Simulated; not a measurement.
**Run report: ZnCdTe2, Wannier-function calculation**

ZnCdTe2 (R3m, 4 atoms in the cell), computed with maximally localised Wannier functions of r2SCAN bands, plane waves, PAW, no spin polarisation.

The structure was built on a prototype by a generator; it need not be a known phase. The geometry comes from this level: r2SCAN. It belongs to a series of runs on one base structure; here: anion p.

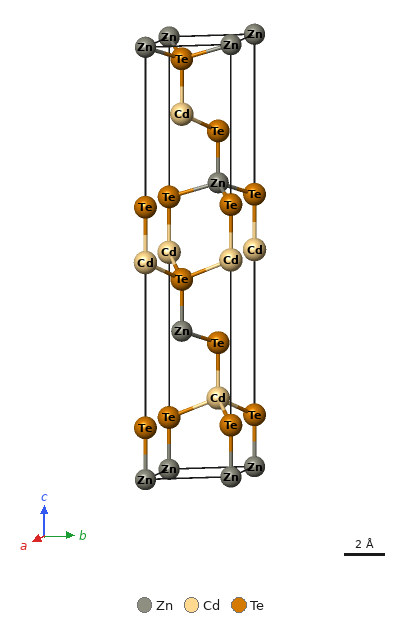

Figure 1. The structure as given in the input (ball-and-stick view of the cell 3 times as large as that of the calculation, set on its symmetry axes, seen slightly off an axis). An atom can appear more than once, as a periodic image. Near neighbours in the periodic cell (some may lie outside the picture): Zn has 4 Te at 2.64 to 2.70 Å; Cd has 4 Te at 2.80 to 2.83 Å; Te has 1 Cd at 2.83 Å and 3 Zn at 2.70 Å; Te has 3 Cd at 2.80 Å and 1 Zn at 2.64 Å.

**Input**
```yaml
crystal:
  lattice:
    - [2.2356527949, 1.290754743, 7.3567496965]
    - [-2.2356527949, 1.290754743, 7.3567496965]
    - [0.0, -2.5815094859, 7.3567496965]
  atoms:
    - { symbol: Zn, position: [1.0004832515, 0.0004832515, 0.0004832515] }
    - { symbol: Cd, position: [0.4984410947, 0.4984410947, 0.4984410947] }
    - { symbol: Te, position: [0.3704251552, 0.3704251552, 0.3704251552] }
    - { symbol: Te, position: [0.8806504986, 0.8806504986, 0.8806504986] }
kpoints:
  mp_grid: { grid: [6, 6, 6] }
  band_path:
    path:
      - [[0.0, 0.0, 0.0], [-0.5, -0.5, -0.5], [-0.5, -0.1871888819924, -0.8128111180076]]
      - [[-0.1871888819924, 0.1871888819924, -0.5], [-2.075866028635e-17, -2.075866028635e-17, -0.5], [0.0, 0.0, 0.0], [1.351183768927e-16, 0.3435944409962, -0.3435944409962]]
      - [[-0.3435944409962, 2.916167234871e-17, -0.6564055590038], [-0.5, -4.15173205727e-17, -0.5], [0.0, 0.0, 0.0]]
    npoints: 10
hamiltonian:
  xc: r2scan
scf:
  occupations: { method: fixed }
  n_extra_bands: 6
output:
  forces: false
  stress: false
  eigenvalues: true
  wannier:
    kmesh: [4, 4, 4]
    projections: [{ species: Te, l: p, shell: 5 }]
    minimise: true
    write_hr: true
    conv_tol: 1.0e-08
    max_iter: 3000
```

**File wannier.win**
```
! dft wannier90 interface
! projections by site (counted from 0) and shell: 2 5P, 3 5P
! states of the run's bands (counted from 1): 27-32
! their least projectability: 0.7235
num_bands = 6
num_wann  = 6
num_iter  = 2000
conv_tol = 1e-8
conv_window = 5
guiding_centres = true
ws_search_size = 3 2 2
write_hr = true

begin unit_cell_cart
Ang
        2.235652794914387       1.2907547429750266        7.356749696497076
       -2.235652794914387       1.2907547429750266        7.356749696497076
                      0.0       -2.581509485900054        7.356749696505848
end unit_cell_cart

begin atoms_frac
Zn              1.0004832515             0.0004832515             0.0004832515
Cd              0.4984410947             0.4984410947             0.4984410947
Te              0.3704251552             0.3704251552             0.3704251552
Te              0.8806504986             0.8806504986             0.8806504986
end atoms_frac

mp_grid = 4 4 4
```

Launch command:
```bash
dft run input.yaml --threads 4 --pin off --max-ram 3686MiB --backend cpu --events-out ev --progress --plain --runs-dir out
```

**What the program printed**
```
basis.fft_grid_basis auto: the FFT boxes are laid along the combinations [[1, 0, -1], [0, 1, -1], [0, 0, 1]] of the cell's own vectors, 4.471, 4.471 and 7.797 Å long. The dense box has 36×36×60 points. Along the cell's own vectors, as sized, it would have 60×60×60, 2.78 times as many. Of the 6 symmetry operations that the crystal satisfies within crystal.symmetry.tolerance (time reversal apart; of a slab, those that keep its plane) the dense box along the cell's own vectors carries 6, and the one as laid loses 4 of those. basis.fft_grid_basis: typed keeps the cell's own vectors: state it where this run's energies or levels are differenced outside the engine with another run's, or held beside a run that keeps those vectors.
scf.n_extra_bands = 6 over 32 filled bands (N_el = 64.0): the run solves 38 bands
Engine: dft, x86_64-unknown-linux-gnu
Pseudopotentials: kind: paw
Pseudopotential: Zn, paw, valence charge 12, recommended cutoff 500 eV (meta_gga), Zn.paw
Pseudopotential: Cd, paw, valence charge 20, recommended cutoff 500 eV (meta_gga), Cd.paw
Pseudopotential: Te, paw, valence charge 16, recommended cutoff 500 eV (meta_gga), Te.paw
Functional definition: r2SCAN
  parameter k0 = 0.174
  parameter k1 = 0.065
  parameter a1 = 4.9479
  exchange = r2scan_x(k0 = k0, k1 = k1, a1 = a1)
  correlation = r2scan_c
Crystal: 4 atoms, lattice volume = 127.375 Å³
Basis set: ecut = 500 eV, 3273 PW (Γ), FFT grids on a1−a3, a2−a3, a3, exchange–correlation on 144×144×240 points (64 copies of the dense FFT grid, shifted against one another)
Bands: 38, of which v1, the nominal top of the filled ones, is band 32 counted from 1 (31 counted from 0)
Symmetry: 6 space group operations
Space group: R3m (ITA 160), of the structure as read, at distance tolerance 5.0e-5 Å
k-points: 32 of 216 (time reversal used)
Non-local potential: Zn, projectors of the file, l = 0: 2, l = 1: 2, l = 2: 3, l = 3: 1
Non-local potential: Cd, projectors of the file, l = 0: 3, l = 1: 2, l = 2: 2, l = 3: 1
Non-local potential: Te, projectors of the file, l = 0: 2, l = 1: 2, l = 2: 2, l = 3: 2
PAW form: soft (Blöchl's): semilocal exchange-correlation on the pseudo side does not see the compensation charge
PAW frozen core: Zn, regenerated for the run's functional (the file was generated under x = pbe(κ = 0.804, μ = 0.2195149727645171), c = pbe(β = 0.06672455060314922))
PAW frozen core: Cd, regenerated for the run's functional (the file was generated under x = pbe(κ = 0.804, μ = 0.2195149727645171), c = pbe(β = 0.06672455060314922))
PAW frozen core: Te, regenerated for the run's functional (the file was generated under x = pbe(κ = 0.804, μ = 0.2195149727645171), c = pbe(β = 0.06672455060314922))
PAW one-centre angular grid: Zn, 590 points (default); XC on 261 of its mesh's 2673 points in the sphere
PAW one-centre angular grid: Cd, 590 points (default); XC on 160 Gauss nodes
PAW one-centre angular grid: Te, 590 points (default); XC on 160 Gauss nodes
Initial density: superposition of atomic densities (neutral atoms: chi_scale 0, normalization atom), corrected by the library's trained network
Initial wavefunctions: pseudopotential atomic-orbital guess
Functional: x = r2scan, c = r2scan; τ floored in thin density (d = 2e-4 eV/Å³)
SCF iter   1: F=—  HF=-25585.677152 eV  |F-HF|=—  |Δ(HF+E_count)|=         —  Δρ=9.05e-3  dr2=5.18e-2  dr2_τ=1.29e-2  ethr=1.77e-3  ⟨swp⟩=5.0  Hψ=4091  notcnv=0  defer=127
preconditioner: auto → Resta (q_TF=auto, 2.433 Å⁻¹)  ε∞=4.2  [insulator: Δε(μ)=1.166 eV  Ē_g=11.080 eV  n_scr=28 (ndim 8)  ℏωp=19.7 eV  f_vac=0.156  ε∞_Penn≈4.2]
SCF iter   2: F=—  HF=-25585.679190 eV  |F-HF|=—  |Δ(HF+E_count)|=   2.04e-3  Δρ=2.02e-3  dr2=3.50e-3  dr2_τ=5.51e-4  ethr=8.09e-5  ⟨swp⟩=2.8  Hψ=2107  notcnv=0  defer=126
SCF iter   3: F=—  HF=-25585.678059 eV  |F-HF|=—  |Δ(HF+E_count)|=   1.13e-3  Δρ=2.09e-3  dr2=2.74e-3  dr2_τ=1.46e-4  ethr=5.47e-6  ⟨swp⟩=2.0  Hψ=1749  notcnv=0  defer=128
SCF iter   4: F=—  HF=-25585.678478 eV  |F-HF|=—  |Δ(HF+E_count)|=   4.18e-4  Δρ=7.34e-4  dr2=4.73e-4  dr2_τ=1.78e-5  ethr=4.29e-6  ⟨swp⟩=2.0  Hψ=1582  notcnv=0  defer=128
SCF iter   5: F=—  HF=-25585.678580 eV  |F-HF|=—  |Δ(HF+E_count)|=   1.02e-4  Δρ=1.59e-4  dr2=4.48e-5  dr2_τ=2.03e-6  ethr=7.39e-7  ⟨swp⟩=3.0  Hψ=2229  notcnv=0  defer=125
SCF iter   6: F=—  HF=-25585.678625 eV  |F-HF|=—  |Δ(HF+E_count)|=   4.51e-5  Δρ=3.85e-5  dr2=2.26e-6  dr2_τ=2.96e-8  ethr=7.00e-8  ⟨swp⟩=2.0  Hψ=1681  notcnv=0  defer=50
SCF iter   7: F=—  HF=-25585.678626 eV  |F-HF|=—  |Δ(HF+E_count)|=   8.75e-7  Δρ=1.23e-5  dr2=2.35e-7  dr2_τ=2.88e-9  ethr=3.53e-9  ⟨swp⟩=2.0  Hψ=2190  notcnv=0  defer=51
SCF iter   8: F=-25585.678626 eV  HF=-25585.678626 eV  |F-HF|=5.07e-9  |Δ(HF+E_count)|=   6.99e-8  Δρ=4.05e-6  dr2=2.28e-8  dr2_τ=8.66e-10  ethr=1.56e-10  ⟨swp⟩=10.1  Hψ=5335  notcnv=0
SCF 1 converged in 8 iterations: F = -25585.678626 eV  dr2 = 2.28e-8
  greatest PAW one-centre occupation: 1.001 electrons in one spin orbital (limit 2), on the Cd atom at site 1 (counted from 0), in its partial waves of l = 1
NSCF: frozen V_eff on 73 k-points
NSCF: frozen V_eff on 16 k-points
the Wannier pass solved 16 of the 64 points of its mesh, and has the states at the others by symmetry: states obtained by the crystal's operations at points that were solved too leave a residual of 4.30e-13 eV (read by the count's bands and the next), within 1.11e-5 eV
SCF converged after 8 iterations
Free energy (F): -25585.678626 eV
Harris-Foulkes:  -25585.678626 eV  (|F-HF|=5.07e-9)
Internal energy: -25585.678626 eV  (E = F + TS)
E sigma→0 (E₀):  -25585.678626 eV
Fermi energy:    6.799305 eV
--- Per-component energies (eV) ---
  E_band       = -1129.507248
  E_kinetic    = 995.647699
  E_local      = -8870.132724  (includes V_loc(G=0)·N_el)
  E_nonlocal   = 32.190253
  E_hartree    = 4478.633341
  E_xc         = -521.778455
  E_vxc        = -521.751490  (∫ρ·V_xc dr)
  E_paw        = -15330.241427  (= ΣΔE_a)
  E_vpaw       = -1756.649570  (= ΣTr[D̂ρ^β])
  E_aug_tail   = -0.000106  (compensation charges beyond the density's cutoff)
  E_vtau       = 33.926760  (kinetic-family band-sum trace: ∫τ·v_τ [+ j·A + Jᵃ·Aᵃ] dr)
  E_ewald      = -6369.819528
  E_core_change = -0.177678  (= ΣΔE_core)
  E_smearing   = -0.000000  (= −TS)
  E_closure    = 0.000000  (closes the sum)
  Σ components = -25585.678626   (vs F -25585.678626, Δ=0.00e0)
--- Band table (eV; the first three rows and the last of 32) ---
  k-point 0: bands = ["-98.1721", "-58.3244", "-58.3244", "-58.3218", "-30.2224", "-30.2224", "-30.2194", "-30.2102", "-30.2102", "-29.9938", "-29.9840", "-29.9840", "-29.9673", "-29.9673", "-4.9855", "-4.3199", "-1.7841", "-1.7841", "-1.5612", "-1.5500", "-1.5500", "-0.2306", "-0.2306", "-0.0545", "-0.0518", "-0.0518", "1.9559", "5.8524", "5.8524", "6.6496", "6.7993", "6.7993", "8.0176", "9.0692", "11.6091", "11.6091", "11.6377", "12.4120"]
  k-point 1: bands = ["-98.1721", "-58.3244", "-58.3244", "-58.3218", "-30.2224", "-30.2222", "-30.2192", "-30.2103", "-30.2102", "-29.9937", "-29.9841", "-29.9840", "-29.9673", "-29.9671", "-4.8509", "-4.2695", "-1.7619", "-1.7359", "-1.5749", "-1.5473", "-1.5090", "-0.2170", "-0.2127", "-0.0703", "-0.0517", "-0.0259", "2.1283", "4.7013", "5.3401", "5.6119", "6.3742", "6.4184", "9.2154", "9.9939", "11.2044", "11.8980", "12.2452", "12.3582"]
  k-point 2: bands = ["-98.1721", "-58.3245", "-58.3244", "-58.3218", "-30.2225", "-30.2218", "-30.2189", "-30.2104", "-30.2101", "-29.9935", "-29.9843", "-29.9840", "-29.9673", "-29.9667", "-4.5358", "-4.1923", "-1.7237", "-1.6554", "-1.5673", "-1.5340", "-1.3891", "-0.1791", "-0.1739", "-0.0772", "-0.0477", "0.0299", "2.2766", "3.4882", "3.9160", "5.2143", "5.5124", "5.7966", "9.7055", "10.3553", "11.1469", "12.4199", "12.8392", "13.3141"]
  k-point 31: bands = ["-98.1721", "-58.3244", "-58.3244", "-58.3218", "-30.2224", "-30.2224", "-30.2194", "-30.2102", "-30.2102", "-29.9938", "-29.9840", "-29.9840", "-29.9673", "-29.9673", "-4.8093", "-4.5208", "-1.7836", "-1.7836", "-1.6655", "-1.5492", "-1.5492", "-0.2326", "-0.2326", "-0.1800", "-0.0525", "-0.0525", "3.7070", "3.9531", "6.0506", "6.0506", "6.5113", "6.5113", "8.7438", "9.6875", "11.9713", "11.9713", "12.0812", "12.6412"]
Wannier search: line search 1 of at most 3000: gauge-dependent spread (as the search counts it) 0.6555446 Å², largest recent change 1.1e-1 Å² and fall left 1.8e-4 Å² against conv_tol 1.0e-8 Å², 0 stops escaped
```

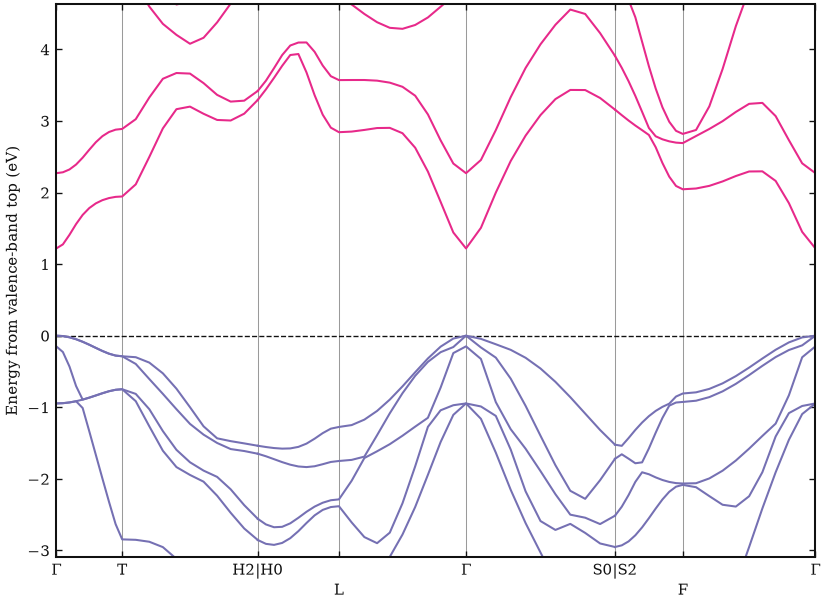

Figure 2. Band structure along Γ–T–H2|H0–L–Γ–S0|S2–F–Γ, with energies from the valence-band top. There is a gap of 1.22 eV on this path, direct, at Γ.

**Results in brief**

| quantity | value |
| --- | --- |
| outcome | converged |
| space group (tolerance 0.01 Å) | R3m (160) |
| electrons treated | 64 |
| free energy | −25585.6786 eV |
| total spread of the Wannier functions | 20.216 Å² |
| Fermi energy | 6.799 eV |
| gap on the k-point mesh | 1.22 eV |
| hardware | 4 threads of Intel Xeon (Sapphire Rapids), 16 GiB of memory available, shared host |
| wall time | 9.5 s (CPU time 36 s) |
| peak memory | 0.85 GiB |

**Remarks**

Spin-orbit coupling is left out, which matters for Te.
